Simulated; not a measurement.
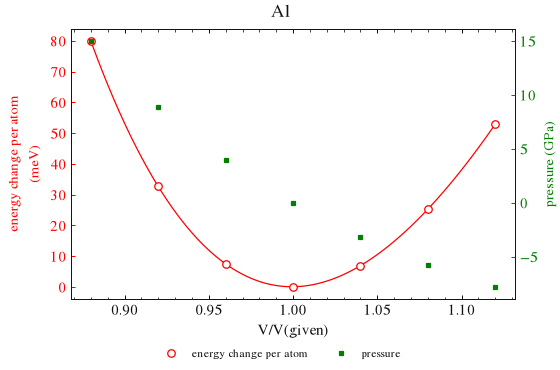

The figure shows the energy change per atom and pressure against V/V(given) for Al, space group P6_3/mmc (No. 194).

Cell as given: a = 2.840 Å, b = 2.840 Å, c = 4.584 Å, α = 90.00°, β = 90.00°, γ = 120.00°; 2 atoms.

How it was computed, with an electronic-structure code: plane-wave DFT, scalar-relativistic PAW made under PBE with cores redone for the functional, no dispersion; the given relaxed cell is scaled uniformly, energy at zero smearing counts from the unscaled cell, pressure at the given Fermi-Dirac smearing is positive in compression. Level: r2SCAN, no spin polarisation.

- wave cutoff: 500 eV
- smearing width: 0.1 eV
- k mesh: 14×14×8

V(given) is 16.01 Å³/atom.

Question: What equilibrium volume and bulk modulus follow from the curve?

Answer: A third-order Birch–Murnaghan fit gives V0 = 16.00 Å³/atom, B0 = 89.2 GPa and B′ = 4.4.

Question: How does the pressure vary with V/V(given)?

Answer: It falls from 14.98 GPa at V/V(given) 0.88 to −7.81 GPa at 1.12, and changes sign near 1.00.

Run times: 7 timed runs behind this (r2SCAN equation of state; inputs of 2 atoms) needed 4.6 to 8.4 s of wall time each (median 6.5 s), on one thread of Intel Xeon Platinum 8259CL (Skylake/Cascade Lake). The hosts were shared with other jobs. The program was a development build.
